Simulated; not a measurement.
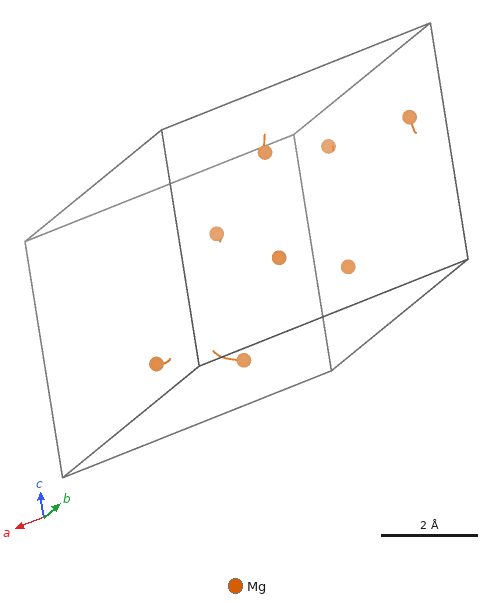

Molecular dynamics of an 8-atom cell of Mg, 60 fs long. Lines trace each atom's path, in the colour of its element; spheres stand at the starting positions. Seen from a free direction in the reduced simulation cell.

Level of theory: DFT, PAW plane waves, PBE. Run with plane-wave cutoff 420 eV; k-point mesh 3 × 3 × 3; Fermi-Dirac smearing 0.05 eV; Langevin thermostat and barostat (NPT); set temperature 600 K; time step 1.5 fs; target pressure 1 GPa.

How do the atoms move?

Answer. In the second half of the run the atoms are, in the root-mean-square, this far from where they began (common drift taken out): Mg 0.33 Å. The run lasts only 60 fs, too short to tell vibration from diffusion. Over the second half the temperature averages 518 K (spread ±185 K). The potential energy still changes at the end, so equilibrium isn't shown. The pressure hasn't settled at its target of 1.0 GPa. The potential energy in the second half lies on average 55.6 meV per atom below the first frame. The mean pressure there is −0.5 GPa. The volume ends +2.3 % from the start. The conserved quantity stays between −0.061 and 0.018 meV per atom of its start. A straight-line fit has a slope that amounts to +0.055 meV per atom over 60 fs (under 0.1 % of the mean kinetic energy), and the ripple about it is under 0.1 % of the kinetic energy's fluctuation. With a drift under 2 % and a ripple under 7 %, the integration is accurate.

The run took 2.3 min on 2 threads of Arm Neoverse V2, on a shared host, peak memory 0.51 GiB.
